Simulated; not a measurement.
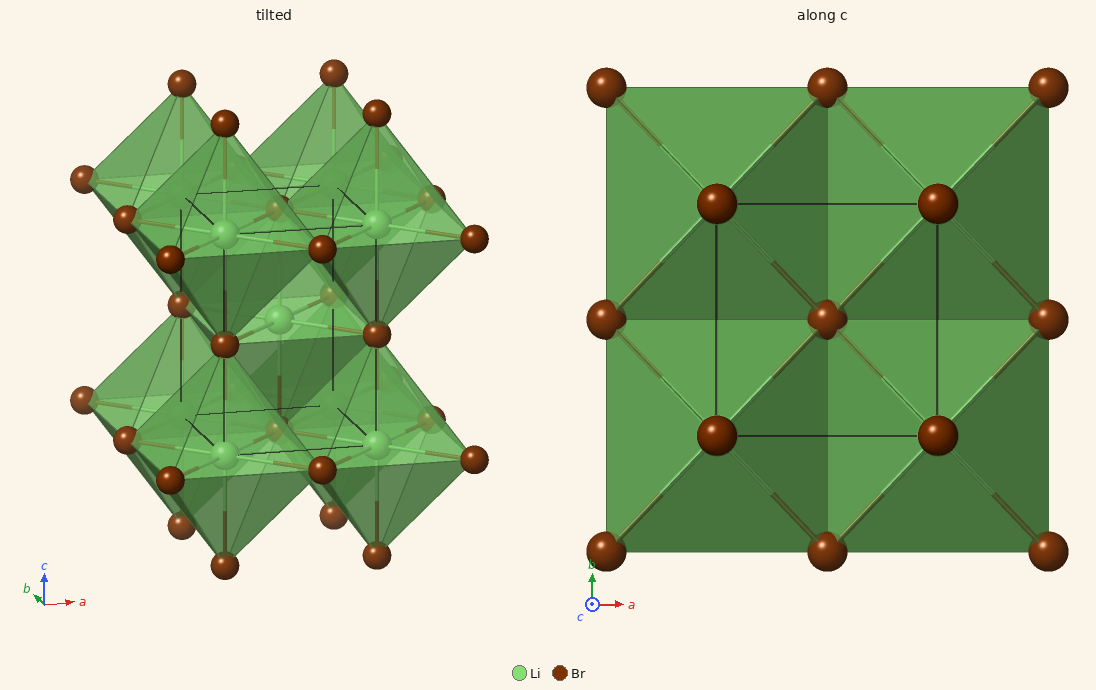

The figure gives a polyhedral picture of the atoms, viewed slightly off an axis and along the c axis. The edges of the conventional unit cell are marked. A few atoms beyond the faces are included.

LiBr, space group Immm (No. 71), a = 3.781 Å, b = 3.968 Å, c = 5.479 Å, α = 90.00°, β = 90.00°, γ = 90.00°. Source of the structure: a structure type filled with these elements by a generator (whether the compound takes this form wasn't checked). The cell was then strained or its atoms displaced on purpose. The program was used for an electronic-structure calculation on it.

This one geometry was computed with an electronic-structure code (DFT, plane waves, PAW) at three levels of theory: r2SCAN, PBE and HSE06. It was relaxed with r2SCAN and then strained.

Question: How does the band gap change with the level of theory?

Answer: PBE: a gap of 4.82 eV, direct; r2SCAN: a gap of 5.70 eV, direct; HSE06: a gap of 6.04 eV, direct.

Question: Collect the results in a table.

Answer:
| level | cutoff (eV) | k-mesh of the run's cell | gap (eV) | pressure (GPa) |
| --- | --- | --- | --- | --- |
| r2SCAN | 500 | 8×8×8 | 5.70 | 0.1 |
| PBE | 420 | 8×8×8 | 4.82 | 0.5 |
| HSE06 | 420 | 6×6×6 | 6.04 | 0.0 |

Gaps are taken on the k-mesh, the band path or extra points of each run.

Wall times with 2 atoms in the input: PBE single point, 0.95 s; r2SCAN single point, 2.1 s; HSE06 single point, 25 s. They ran on 4 threads (processor not recorded). Launch command: `dft run input.yaml --threads 4 --pin off --max-ram 3686MiB --backend cpu --events-out ev --progress --plain --runs-dir out`. The times give a sense of scale, and aren't a controlled comparison. The program was a development build.
